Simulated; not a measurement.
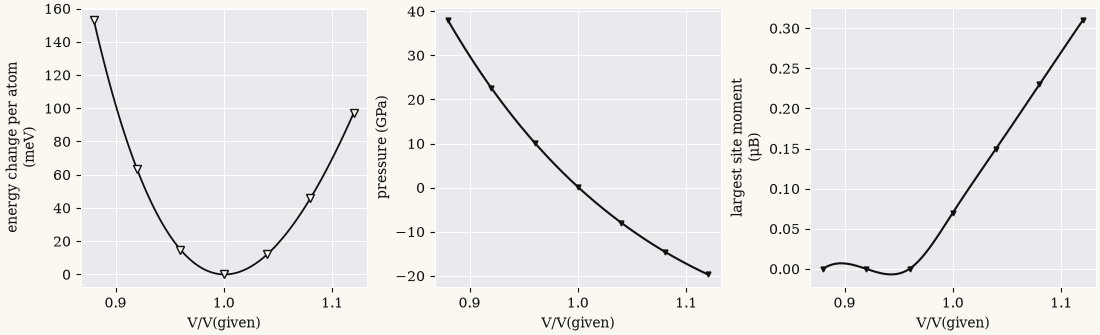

The figure shows the energy change per atom, pressure and largest site moment against V/V(given) for Cr, space group P6/mmm (No. 191).

Cell as given: a = 4.255 Å, b = 4.255 Å, c = 2.300 Å, α = 90.00°, β = 90.00°, γ = 120.00°; 3 atoms.

Method: plane-wave DFT, scalar-relativistic PAW made under PBE with cores redone for the functional, no dispersion; the given relaxed cell is scaled uniformly, energy at zero smearing counts from the unscaled cell, pressure at the given Fermi-Dirac smearing is positive in compression. Level: revPBE, spin-polarised.

```json
{"setting": "wave cutoff", "value": "420 eV"}
{"setting": "smearing width", "value": "0.05 eV"}
{"setting": "k mesh", "value": "10×10×15"}
```

V(given) is 12.02 Å³/atom.

How stiff is the solid, and where is its volume at rest?

Answer. A third-order Birch–Murnaghan fit gives V0 = 12.03 Å³/atom, B0 = 223 GPa and B′ = 4.3.

What does the pressure do across the range?

Answer. It falls from 37.97 GPa at V/V(given) 0.88 to −19.69 GPa at 1.12, and changes sign near 1.00.

How does the largest site moment vary with V/V(given)?

Answer. It rises from 0.00 μB at V/V(given) 0.88 to 0.31 μB at 1.12; the moment is lost at 0.88, 0.92 and 0.96.

Limits of the calculation: search for a lower magnetic state is off.

Time and hardware: 7 timed runs behind this (revPBE equation of state; inputs of 3 atoms) took 13 to 46 s of wall time each (median 33 s), on 2 threads (processor not recorded). The program was a development build.
